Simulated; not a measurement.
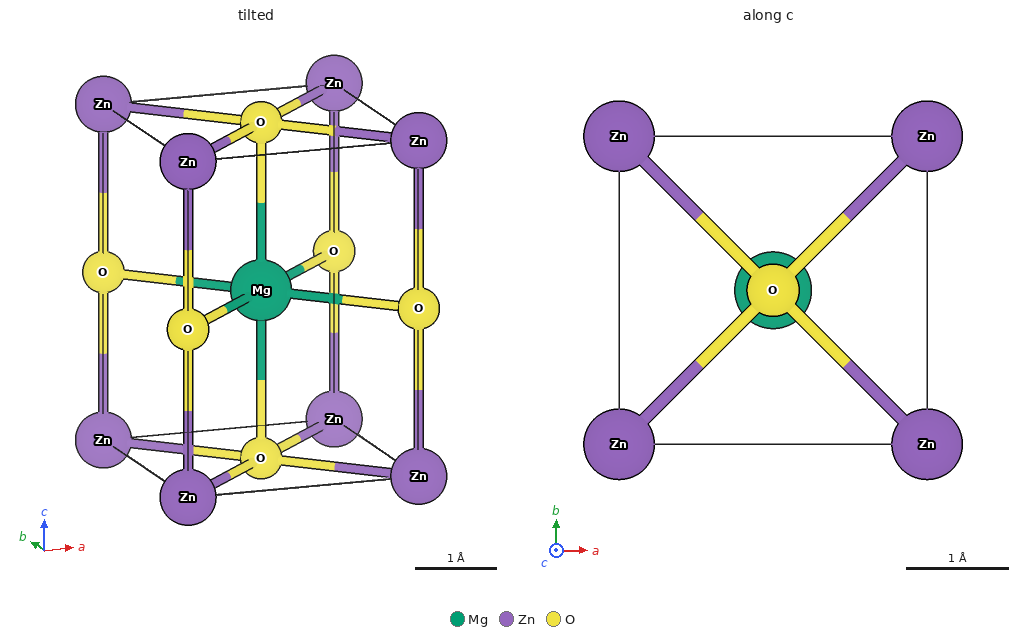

We look at a ball-and-stick model of the crystal slightly off an axis and along the c axis. One conventional unit cell is framed, with atoms on its boundary repeated. Cell: a = 3.04 Å, b = 3.04 Å, c = 4.29 Å, α = 90.00°, β = 90.00°, γ = 90.00°.

It goes back to a structure type filled with these elements by a generator (whether the compound takes this form wasn't checked). Earlier steps of the study may have refined or changed the cell and positions. It went into a calculation with the program.

Q: Describe the arrangement of the atoms.

A: The material is MgZnO2. The atoms follow space group P4/mmm (No. 123); the Bravais lattice is primitive tetragonal. The cell has 4 atoms, namely 1 Mg, 1 Zn, 2 O. Mg is coordinated by six O in an octahedral arrangement at about 2.1 Å. Zn sits among six O in an octahedral arrangement at about 2.1 Å. O takes two kinds of site: 1b with four Mg and two Zn in an octahedral arrangement (about 2.1 Å to Mg, 2.1 Å to Zn); 1c with four Zn and two Mg in an octahedral arrangement (about 2.1 Å to Zn, 2.1 Å to Mg). The bonds build a three-dimensional framework.

Calculation details: unnamed code, DFT PBE, scalar-relativistic, plane waves, PAW; a basis cut at 420 eV, k-grid 10×10×6, Gaussian smearing of 0.02 eV, no spin polarisation.

Q: What does the calculation say: metal or gapped?

A: A semiconductor at this level, with a gap of 1.47 eV, indirect.

Q: What net charge does each kind of atom have (Bader)?

A: Mg +1.73 e; Zn +1.23 e; O -1.55 to -1.41 e.

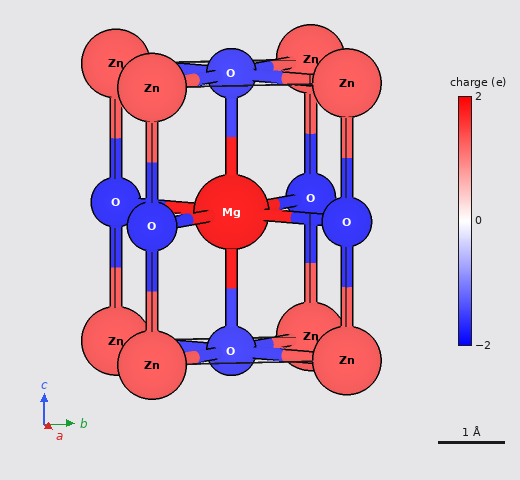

The atoms coloured by those charges. The run's cell of 4 atoms is drawn.

Q: Do the forces and the stress vanish for this geometry?

A: Yes. All forces vanish to within 0.01 eV/Å. The pressure is 0.0 GPa, close to zero.

Timing: the PBE single point behind this (4 atoms in its input) took 50 s of wall time on one thread of Intel Xeon at 2.7 GHz, with a peak memory of 0.41 GiB. Command: `dft run input.yaml --threads 1 --pin off --max-ram 2560MiB --backend cpu --events-out ev --progress --plain --runs-dir out`. The host was shared, and the program was a development build.
